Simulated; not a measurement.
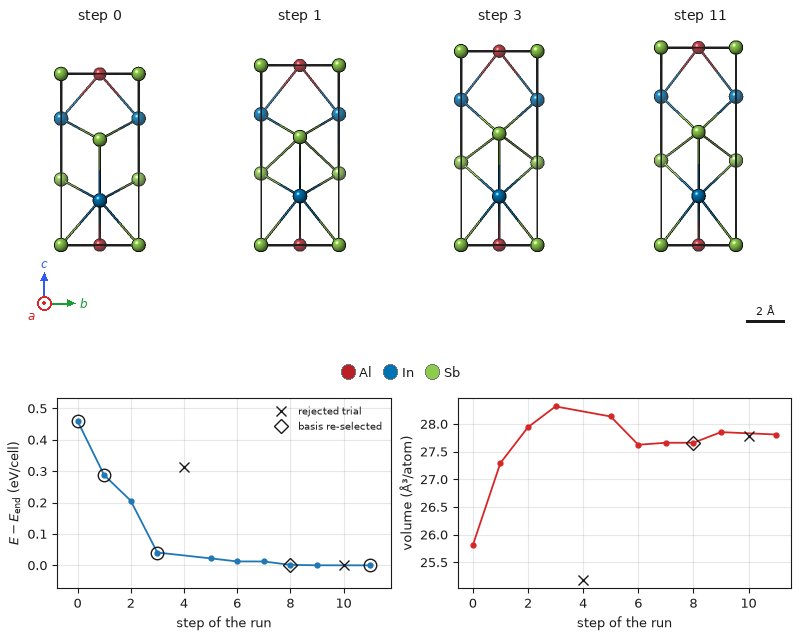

Frames of a relaxation of a crystal of AlIn2Sb3 (a generated structure, set up in P-4m2), marked on the history of the run. A ball-and-stick model of the cell of the calculation, seen along the a axis.

Method: DFT PBE, scalar-relativistic, plane waves, PAW. Settings: plane-wave cutoff 420 eV; k-point mesh 10 × 10 × 4; occupations gaussian; smearing width 0.1 eV; no spin polarisation; cell and atoms relaxed; force threshold 0.01 eV/Å; at most 80 steps.

Q: Describe the path.

A: The run was cut off at its time limit before it had confirmed the relaxation, so the last structure need not be the relaxed one. The energy falls by 0.460 eV per cell of the calculation in 8 accepted moves (11 points after the start). The largest force component goes from 0.44 to 0.0006 eV/Å. Pressure: 1.90 GPa at the start and 0.00 GPa at the end. The line search rejected the trial steps at points 4, 10 of the run, counted from 0. The SCF was repeated once at an unchanged geometry on a basis and grid sized afresh for the cell, which shifted the energy by 10.9 meV per cell of the calculation at most. The largest moves relative to the cell, 0.47 Å, are those of Sb atoms. By element the largest moves are Sb 0.47 Å, In 0.13 Å. Al stays in place. Cell: a = b 4.125 → 3.986 Å (−3.4 %), c 9.100 → 10.503 Å (+15.4 %). Volume +7.8 %. Some distances before and after: Sb–Sb 3.603 → 3.198 Å, In–Sb 3.124 → 3.392 Å, In–Sb 3.234 → 3.397 Å, Al–In 3.144 → 3.283 Å. Among the angles between lasting bonds that change: In–Sb–In 138.0° → 112.4°, In–Sb–In 111.0° → 123.8°, In–Sb–In 82.6° → 72.0°. The space group stays P-4m2 (No. 115). The run took 21 min on 1 thread of Intel(R) Xeon(R) Processor @ 2.50GHz (Skylake/Cascade Lake), on a shared host, peak memory 0.63 GiB. From step 0 to 1: Sb atoms move most (0.14 Å), volume +5.8 %, energy −0.173 eV per cell of the calculation. From step 1 to 3: Sb atoms move most (0.28 Å), volume +3.7 %, energy −0.247 eV per cell of the calculation. From step 3 to 11: In and Sb atoms move most (0.03 Å), volume −1.8 %, energy −40.8 meV per cell of the calculation.
